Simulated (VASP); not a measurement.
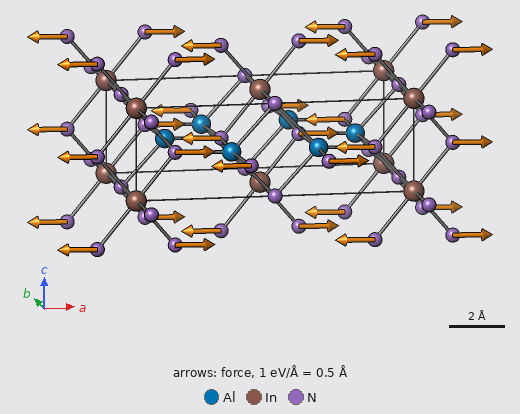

Starting geometry of crystalline Al$_{2}$InN$_{3}$ (a generated structure, set up in C2/m) with the computed forces as orange arrows. A ball-and-stick model of the conventional cell (2 times the calculation's cell), seen slightly off an axis. Lengths and directions refer to the drawn axes.

The run lets cell and atoms move.

All numbers below come from Kohn-Sham DFT of a periodic cell, PBE, VASP PAW PBE potentials, recommended in VASP.

Input file:
```
SYSTEM = Al2InN3
PREC = Normal ; ENCUT = 520
EDIFF = 1E-4 ; ISMEAR = 0
SIGMA = 0.15 ; LREAL = .FALSE.
LASPH = .TRUE. ; NELM = 60
ALGO = Fast ; ISIF = 3
LWAVE = .FALSE. ; LCHARG = .FALSE.
GGA = PE ; IBRION = 2
NSW = 24 ; EDIFFG = -0.08
```

Run as
```bash
cat potpaw_PBE.64/Al/POTCAR potpaw_PBE.64/In_d/POTCAR potpaw_PBE.64/N/POTCAR > POTCAR
mpirun -np 1 vasp_std > vasp.out
```

### What follows when this structure is relaxed?

It isn't relaxed: the largest force vector, on N atoms, is 3.04 eV/Å. The atoms end up moving mostly along the starting forces (cosine between the two patterns 0.95). The largest moves relative to the cell, 0.17 Å, are those of N atoms. Largest moves by element: N 0.17 Å, Al 0.07 Å. In stays in place. The volume changes by −16.6 %, with a 10.424 → 9.527 Å (−8.6 %), b 4.533 → 4.334 Å (−4.4 %), c 3.468 → 3.309 Å (−4.6 %). Among the contacts that change: Al–N 2.119 → 1.838 Å, Al–N 2.374 → 2.170 Å, Al–N 2.389 → 2.195 Å, Al–N 2.273 → 2.169 Å. Bond angles that change, for instance: N–Al–N 94.3° → 88.0°, Al–N–Al 85.7° → 92.0°, Al–N–Al 93.4° → 98.6°. The space group stays C2/m (No. 12). Over 13 geometry steps the energy falls by 307 meV per atom. Largest force component: 3 eV/Å at the start, 0.061 eV/Å at the end. Pressure: −20.06 GPa at the start and 0.35 GPa at the end. The volume changes by over a tenth within one run on a fixed set of plane waves, so the end point should be relaxed again from the new cell.

The PBE cell relaxation behind this (6 atoms in its input) took 2 min of wall time on one MPI rank of Intel Xeon Platinum 8488C (Sapphire Rapids). The host was shared with other jobs.
